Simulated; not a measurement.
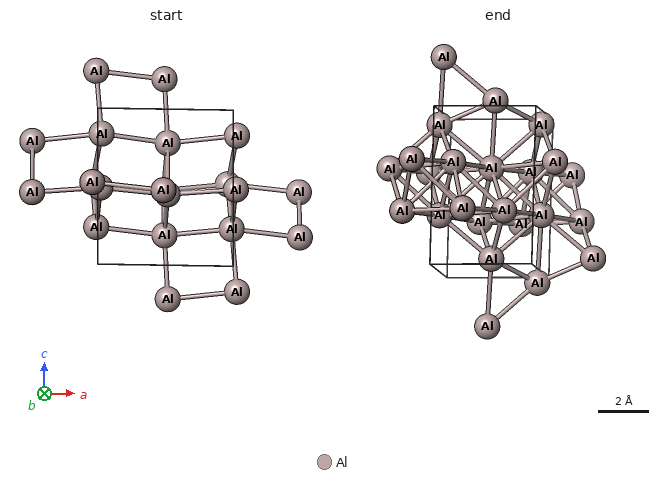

The structure of solid Al (a generated structure, set up in P1) (coarse preliminary run) before (left) and after (right) a relaxation, at one scale.

A ball-and-stick model of the cell of the calculation, seen along the b axis.

These are results of DFT PBE, scalar-relativistic, plane waves, PAW, not measurements.

Input
```yaml
crystal:
  lattice:
    - [0.2154161557, -0.0395932335, 5.5394118985]
    - [6.4533613095, 0.0634264227, 0.2531970004]
    - [0.0634264227, 6.3715154535, -0.0465373079]
  atoms:
    - { symbol: Al, position: [0.0190565004, 0.1879028501, 0.4913511477] }
    - { symbol: Al, position: [0.5145557994, 0.2040051034, 0.4545815708] }
    - { symbol: Al, position: [-0.0409141847, 0.7989793394, 0.5247126226] }
    - { symbol: Al, position: [0.4844216695, 0.765844941, 0.4800057055] }
    - { symbol: Al, position: [-0.0120656548, 0.492555667, 0.2383591635] }
    - { symbol: Al, position: [0.4916550721, 0.5035288404, 0.1915246506] }
    - { symbol: Al, position: [0.0271626222, 0.5085329244, 0.8368575184] }
    - { symbol: Al, position: [0.5161281759, 0.5386503343, 0.7826076209] }
basis:
  ecutwfc: 420
kpoints:
  mp_grid: { grid: [4, 4, 4] }
hamiltonian:
  xc: pbe
scf:
  occupations: { method: gaussian, width: 0.2 }
  lower_state_search: "off"
output:
  forces: true
  stress: true
  eigenvalues: true
relax:
  adjacent_minimum: "off"
  f_tol: 0.025
  max_steps: 60
  cell: { stress_tol: 0.25 }
```

Launched with:
```bash
dft run input.yaml --threads 1 --pin off --max-ram 2560MiB --backend cpu --events-out ev --progress --plain --runs-dir out
```

Question: Describe what moved and what it gained.

Answer: The run was cut off at its time limit before the relaxation converged, so the last structure is only a point on the way. Over 14 accepted moves (15 points after the start) the energy falls by 399 meV per atom. The largest force component goes from 1.4 to 0.58 eV/Å. Pressure: −0.28 GPa at the start and −0.06 GPa at the end. The line search rejected the trial step at point 7 of the run, counted from 0. The largest move relative to the cell is that of Al1, 1.28 Å along [1 0 1]. The drawn cell changes as follows: a 5.544 → 4.277 Å (−22.8 %), b 6.459 → 6.126 Å (−5.2 %), c 6.372 → 6.473 Å (+1.6 %), α 88.9° → 98.8°, β 90.8° → 89.3°, γ 85.5° → 69.9°; the volume changes by −31.0 %. Among the contacts that change: Al2–Al4 5.876 → 2.750 Å, Al1–Al3 5.605 → 2.756 Å, Al5–Al8 4.537 → 2.928 Å, Al5–Al8 (another image) 4.374 → 2.817 Å. Among the angles between lasting bonds that change: Al1–Al2–Al1 169.5° → 94.2°, Al3–Al4–Al3 165.2° → 93.1°, Al5–Al6–Al5 167.4° → 99.5°. The space group stays P1 (No. 1). The run took 3.6 min on 1 thread of Intel(R) Xeon(R) Platinum 8259CL CPU @ 2.50GHz (Skylake/Cascade Lake) (shared host), peak memory 0.55 GiB.
